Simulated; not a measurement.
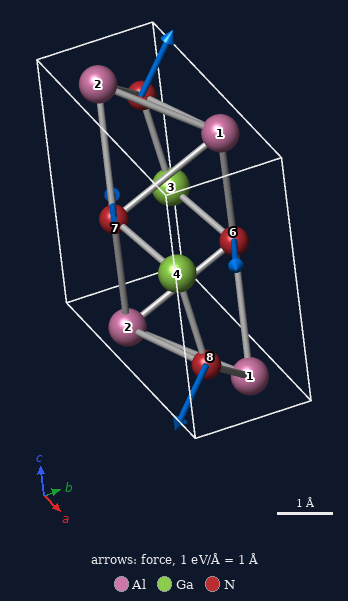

Starting geometry of solid AlGaN$_{2}$ (built on the NaAlTe2-140 type type) with the computed forces as blue arrows. Style: ball-and-stick. Shown: the cell of the calculation, slightly off an axis.

Computed with DFT, PBEsol, plane waves, PAW.

Input file:
```yaml
crystal:
  lattice:
    - [-2.97534029, 2.97534029, 2.46633625]
    - [2.97534029, -2.97534029, 2.46633625]
    - [2.97534029, 2.97534029, -2.46633625]
  atoms:
    - { symbol: Al, position: [0.75, 0.75, 0.0] }
    - { symbol: Al, position: [0.25, 0.25, 0.0] }
    - { symbol: Ga, position: [0.25, 0.75, 0.5] }
    - { symbol: Ga, position: [0.75, 0.25, 0.5] }
    - { symbol: "N", position: [0.17225884, 0.67225884, 0.84451768] }
    - { symbol: "N", position: [0.67225884, 0.82774116, 0.5] }
    - { symbol: "N", position: [0.32774116, 0.17225884, 0.5] }
    - { symbol: "N", position: [0.82774116, 0.32774116, 0.15548232] }
kpoints:
  mp_grid: { grid: [6, 6, 6] }
hamiltonian:
  xc: pbesol
scf:
  occupations: { method: fermi_dirac, width: 0.03 }
relax:
  f_tol: 0.01
  cell: {}
  max_steps: 120
```

Run as
```bash
dft run input.yaml --threads 4 --pin off --max-ram 4608MiB --backend cpu --events-out ev --progress --plain --runs-dir out
```

What follows when this structure is relaxed?

It isn't relaxed: the largest force vector, on N atoms, is 1.43 eV/Å. The atoms end up moving mostly along the starting forces (cosine between the two patterns 1.00). Over 6 accepted moves (8 points after the start) the energy falls by 248 meV per atom. Largest force component: 1 eV/Å at the start, 0.00035 eV/Å at the end. Pressure: −3.53 GPa at the start and 0.00 GPa at the end. At 2 points the geometry stayed and the basis and grid were re-selected for the new cell (energy shift of 1.5 meV per atom at most each time). The largest moves relative to the cell, 0.15 Å, are those of N5, N6, N7 and N8. N7 goes along [−1 1 0]. Ga and Al stay in place. Cell: a = b = c 4.877 → 4.629 Å (−5.1 %), α 104.8° → 108.1°, β 104.8° → 108.1°, γ 119.2° → 112.3°. Volume −12.7 %. Among the contacts that change: Al1–N5 2.525 → 2.358 Å, Al1–Al2 2.466 → 2.580 Å, Ga3–Ga4 2.466 → 2.580 Å, Ga3–N5 1.903 → 1.956 Å. The space group stays I4/mcm (No. 140). Cost: 10 s on 4 threads of Intel(R) Xeon(R) Platinum 8488C (Sapphire Rapids), on a shared host, peak memory 0.54 GiB.
